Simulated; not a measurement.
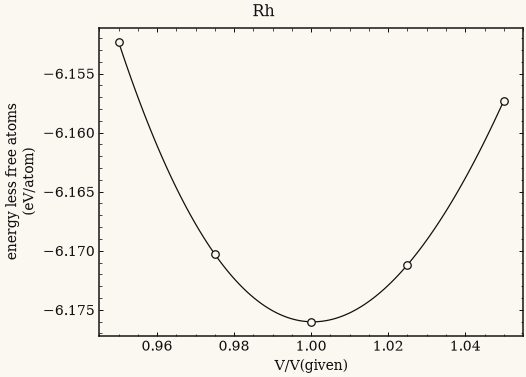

The picture above shows the energy less free atoms against V/V(given) for Rh, space group Fd-3m (No. 227).

Structure:
```yaml
crystal:
  lattice:
    - [0.00000, 2.75683, 2.75683]
    - [2.75683, 0.00000, 2.75683]
    - [2.75683, 2.75683, 0.00000]
  atoms:
    - { symbol: Rh, position: [0.00000, 0.00000, 0.00000] }
    - { symbol: Rh, position: [0.25000, 0.25000, 0.25000] }
```

Method: periodic Kohn-Sham DFT of a crystal at fixed atoms, scaled to the stated factor times the given cell; pressure positive in compression, energy less spherical unpolarised free atoms. Level: PBE.

- method: all-electron LAPW
- relativity: scalar
- k mesh: 11×11×11
- occupations: Fermi–Dirac
- smearing width: 0.08 eV
- basis error target: 1 (meV/atom)
- nucleus: Gaussian

V(given) is 20.95 Å³/atom.

From this curve and the settings, what does the calculation give for the pressure at the same points?

The pressure falls from 7.6 GPa at V/V(given) 0.950 to −5.5 GPa at 1.050, and changes sign near 1.000.

```json
{"V/V(given)": "0.950", "pressure (GPa)": "7.6"}
{"V/V(given)": "0.975", "pressure (GPa)": "3.5"}
{"V/V(given)": "1.000", "pressure (GPa)": "0.0"}
{"V/V(given)": "1.025", "pressure (GPa)": "-2.9"}
{"V/V(given)": "1.050", "pressure (GPa)": "-5.5"}
```

Run times: 5 timed runs behind this (inputs of 2 atoms) needed 27 to 41 s of wall time each (median 27 s), on one thread (processor not recorded). The program was a development build.
